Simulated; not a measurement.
System YbS (space group P4_2/mmc, No. 131); source of the atomic positions: coordinates from a relaxation at fixed volume with DFT PBEsol, scalar-relativistic, plane waves, PAW; the starting structure was generated, so it need not be a known form of this composition.

```
Yb S
1.0
     4.01560    0.00000    0.00000
     0.00000    4.01560    0.00000
     0.00000    0.00000    7.19805
Yb S
2 2
Direct
  0.00000 0.50000 0.00000
  0.50000 0.00000 0.50000
  0.00000 0.00000 0.25000
  0.00000 0.00000 0.75000
```

Bonds are taken as S–Yb below 3 Å. The graph is simplified in the usual way: terminal and isolated atoms are pruned, two-connected atoms become edges.

Derive the underlying net.

The result is a binodal (4,4)-connected, three-periodic net: S is a 4-connected node; Yb is a 4-connected node, in the ratio 1:1. It is the pts net, known from cooperite, PtS. It is a single net, without interpenetration.

```csv
node,links,point symbol,coordination sequence
S,4,4²·8⁴,4 10 24 42 64 90 124 162
Yb,4,4²·8⁴,4 10 24 42 64 92 124 162
```

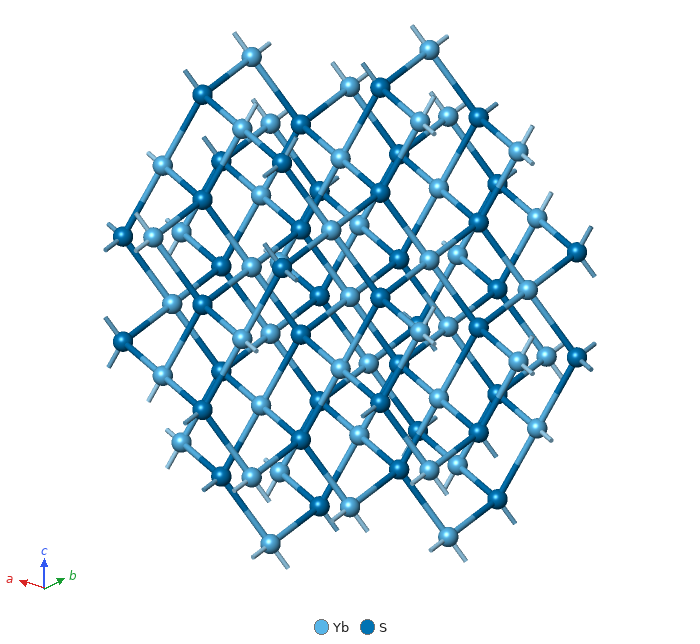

Nodes are coloured by topological kind. Short stubs are edges that leave the cut-out.

The PBEsol fixed-volume relaxation behind this (4 atoms in its input) took 37 s of wall time on 4 threads of Arm Neoverse N1, with a peak memory of 0.56 GiB. Command: `dft run input.yaml --threads 4 --pin off --max-ram 4096MiB --backend cpu --events-out ev --progress --plain --runs-dir out`. The host was shared with other jobs. The program was a development build.
